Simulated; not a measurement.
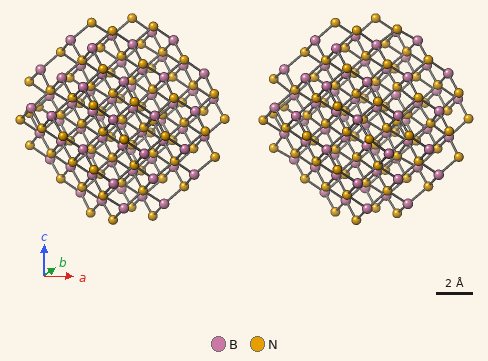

Two geometries of a defect cell of composition B₃₂N₃₃, drawn at one scale. One is the start of a relaxation, the other its converged end. A ball-and-stick model of the atoms within 5.8 Å of the atom that moves most (axes of the cell of the calculation (origin shifted)), seen slightly off an axis.

These are results of an electronic-structure code, DFT, PBEsol, PAW, plane waves, not measurements. (plane-wave cutoff 420 eV; k-point mesh 1 × 1 × 1; mesh shifted by (0.25, 0.25, 0.25); collinear spin; atoms relaxed in a fixed cell; force threshold 0.03 eV/Å; at most 80 steps)

Which one is relaxed?

Answer. The right one is the relaxed one. Over 7 accepted moves (8 points after the start) the energy falls by 4.294 eV per cell of the calculation. Largest force component: 7.3 eV/Å at the start, 0.028 eV/Å at the end. The line search rejected the trial step at point 5 of the run, counted from 0. The largest move is that of an N atom, 0.17 Å roughly along −a. Largest moves by element: N 0.17 Å, B 0.07 Å. The cell doesn't change. Some distances before and after: B–N 1.502 → 1.670 Å, B–N 1.523 → 1.670 Å, B–N 1.546 → 1.670 Å, B–N 1.573 → 1.667 Å. Bond angles that change, for instance: B–N–B 108.6° → 118.0°, B–N–B 109.8° → 101.3°, B–N–B 110.3° → 118.3°. Cost: 48 s on 8 threads of Intel(R) Xeon(R) Platinum 8259CL CPU @ 2.50GHz, peak memory 1.2 GiB.

Limits of the set-up: the periodic images lie only 7.2 Å apart, so the values are limited by the cell's size.
